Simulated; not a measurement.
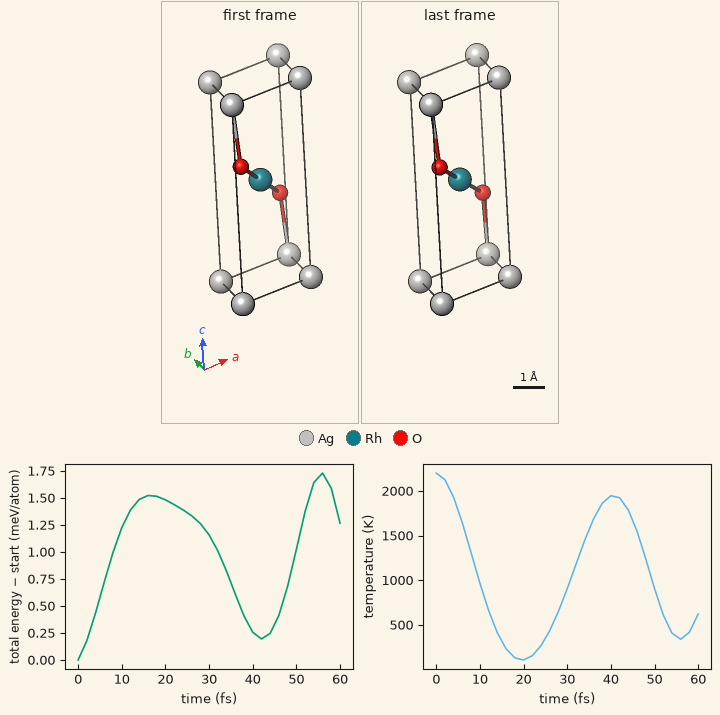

First-principles dynamics of a 4-atom cell of AgRhO₂ (built on the delafossite (3R) type), 60 fs long. The picture is a ball-and-stick view of the reduced simulation cell, seen slightly off an axis. Bonds to atoms that aren't drawn are left out. Lengths and directions refer to the drawn axes.

Method: DFT, PBE, plane waves, PAW. Settings: plane-wave cutoff 420 eV; k-point mesh 6 × 6 × 6; Fermi-Dirac smearing 0.19 eV; constant energy (NVE); velocities drawn for 2200 K; time step 2 fs.

How well is the energy conserved, and can the run be trusted?

The total energy stays between 0 and 1.7 meV per atom of its start. A straight-line fit has a slope that amounts to +0.28 meV per atom over 60 fs (0.3 % of the mean kinetic energy), and the ripple about it is 0.8 % of the kinetic energy's fluctuation. With a drift under 2 % and a ripple under 7 %, the integration is accurate. Over the second half the temperature averages 1176 K (spread ±565 K). The first frame carries almost no forces, so kinetic energy first flows into potential energy: the temperature drops from 2200 to 107 K within 20 fs, and without a thermostat its mean stays below the start. The potential energy still changes at the end, so equilibrium isn't shown. The potential energy in the second half lies on average 100 meV per atom above the first frame.

The run took 2.3 min on 4 threads of Arm Neoverse N1, with other jobs on the host, peak memory 0.5 GiB.
